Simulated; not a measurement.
System: ScAlN2.

The calculation's input:

```
crystal:
  lattice:
    - [-4.291791, -4.288168, -0.000354]
    - [-0.003686, 4.292208, 4.279761]
    - [-4.296166, 4.29219, -4.276057]
  atoms:
    - { symbol: "N", position: [0.1722114019, 0.3441875095, 0.8276624916] }
    - { symbol: "N", position: [0.6619357611, 0.3235057349, 0.8390766526] }
    - { symbol: "N", position: [0.4911542345, 0.5002411204, 0.5001712491] }
    - { symbol: "N", position: [0.019172865, 0.5007491289, 0.5006224894] }
    - { symbol: "N", position: [0.3340108165, 0.6668426969, 0.1668269136] }
    - { symbol: "N", position: [0.8340251477, 0.6668517745, 0.166802176] }
    - { symbol: "N", position: [0.1769492456, 0.8334897878, 0.8334182808] }
    - { symbol: "N", position: [0.6489136411, 0.8329519327, 0.8329734548] }
    - { symbol: "N", position: [0.4959638578, 0.9895768258, 0.5059804935] }
    - { symbol: "N", position: [0.006175393, 0.0102107805, 0.4944796765] }
    - { symbol: "N", position: [0.3340203352, 0.1668567766, 0.1668115058] }
    - { symbol: "N", position: [0.8339760602, 0.1668249626, 0.1667490637] }
    - { symbol: Al, position: [0.4996682173, 0.999121395, 0.9952681222] }
    - { symbol: Al, position: [0.8339451206, 0.1668429437, 0.6667700332] }
    - { symbol: Al, position: [0.1684710129, 0.3346445017, 0.3383219878] }
    - { symbol: Al, position: [0.497997992, 0.5003955765, 0.0013581691] }
    - { symbol: Al, position: [0.3340092424, 0.666827201, 0.6667916071] }
    - { symbol: Al, position: [0.1700623634, 0.833333381, 0.3321964188] }
    - { symbol: Sc, position: [0.0019137982, 0.0032186642, 0.9996822903] }
    - { symbol: Sc, position: [0.3340170758, 0.1668298608, 0.666785297] }
    - { symbol: Sc, position: [0.6661676078, 0.3305602643, 0.3338734613] }
    - { symbol: Sc, position: [0.0037559825, 0.5007861298, 0.0008761645] }
    - { symbol: Sc, position: [0.8340086969, 0.6668599057, 0.6667829886] }
    - { symbol: Sc, position: [0.6643317816, 0.8329767531, 0.3326798641] }
basis:
  ecutwfc: 420
kpoints:
  mp_grid: { grid: [4, 4, 3] }
hamiltonian:
  xc: pbesol
scf:
  occupations: { method: gaussian, width: 0.02 }
  n_extra_bands: 12
output:
  forces: true
  stress: true
  eigenvalues: true
  populations: true
  dos:
    method: { smearing: { sigma: 0.1, scheme: gaussian } }
    projected: true
    de: 0.02
  write_density: true
  write_potential: true
  elf: true
  volumetric_format: npy
```

Launched as:

```sh
dft run input.yaml --threads 4 --pin off --max-ram 9216MiB --backend cpu --events-out ev --progress --plain --runs-dir out
```

Below, planes, directions and counts refer to the conventional cell (a = 6.06 Å, b = 6.06 Å, c = 7.43 Å, α = 89.78°, β = 89.82°, γ = 60.05°).

Space group P-1; a generated structure, not necessarily the stable one.

The calculation used DFT PBEsol, scalar-relativistic, plane waves, PAW.

Question: What can the converged valence pseudo-density and electron localisation function tell about the bonding?

Answer: Al–N (2.05 Å): the density is about 0.51 e/Å³ at the midpoint; the ELF peaks at about 0.85 in the valence shell of N, 0.8 Å from its nucleus, and is about 0.80 at the midpoint.
Al–N (2.13 Å): the density is about 0.44 e/Å³ at the midpoint; the ELF peaks at about 0.85 in the valence shell of N, 0.7 Å from its nucleus, and is about 0.75 at the midpoint.
Al–N (2.16 Å): ρ is about 0.41 e/Å³ halfway; the ELF peaks at about 0.85 in the valence shell of N, 0.7 Å from its nucleus, and is about 0.75 at the midpoint.
Sc–N (2.21 Å): the density is about 0.44 e/Å³ at the midpoint; the ELF peaks at about 0.80 in the valence shell of N, 0.7 Å from its nucleus, and is about 0.20 at the midpoint (no localised pair shows between them).

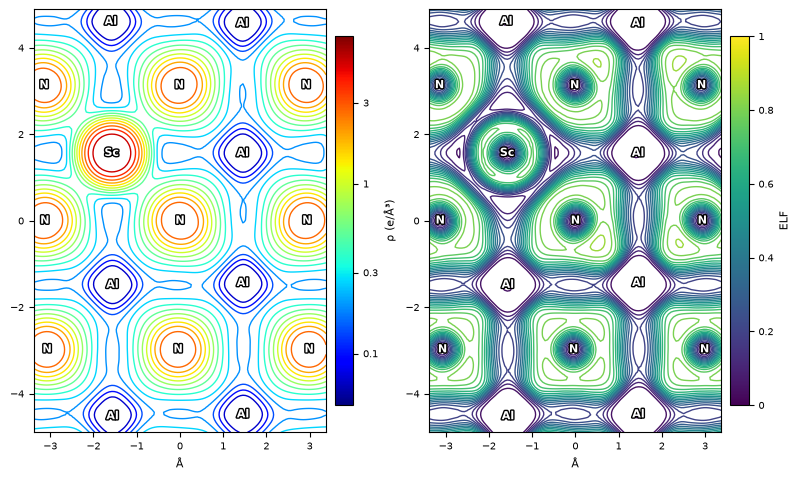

Computed valence pseudo-density and electron localisation function on the (011) plane of the conventional cell, in this order. 

Core electrons are frozen (PAW), and the valence fields are smoothed inside the atomic spheres.

Timing: the PBEsol single point behind this (24 atoms in its input) took 25 s of wall time on 4 threads of Arm Neoverse V2, with a peak memory of 0.96 GiB. The host was shared, and the program was a development build.
